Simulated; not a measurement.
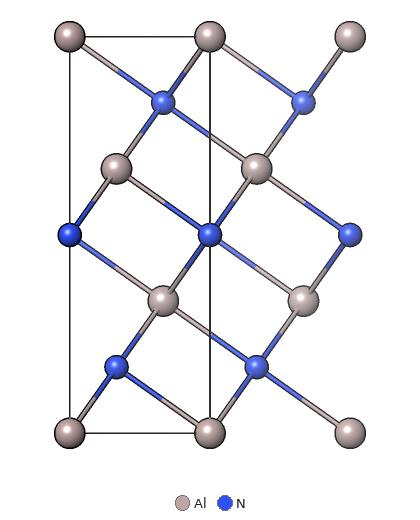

The picture looks along a close-packed row of the hexagonal mesh; [111] points upwards. Every atom sits on one of the three columns of the mesh; call them A, B, C in the order in which they first turn up. The box is the hexagonal cell of the face-centred cubic lattice. The sequence starts with the first layer at or above the cell's origin.

AlN. Coordinates: the input geometry of an electronic-structure calculation (not necessarily at equilibrium); the starting structure was generated, so it need not be a known form of this composition.

Give the sequence of layers in one repeat, with element and column.

Answer. Al(A) – N(B) – Al(C) – N(A) – Al(B) – N(C) (six layers in 6.99 Å).

How are the N layers alone stacked?

Answer. N layers alone: BAC, the cubic close-packed type.

Which positions between or in the N layers do the other atoms fill?

Answer. Al: three octahedral sites, counted in one hexagonal cell.

Heights of the layers:

```csv
layer,atoms (column),height (Å),to next (Å)
1,Al(A),0.00,1.17
2,N(B),1.17,1.17
3,Al(C),2.33,1.17
4,N(A),3.50,1.17
5,Al(B),4.66,1.17
6,N(C),5.83,1.17
```
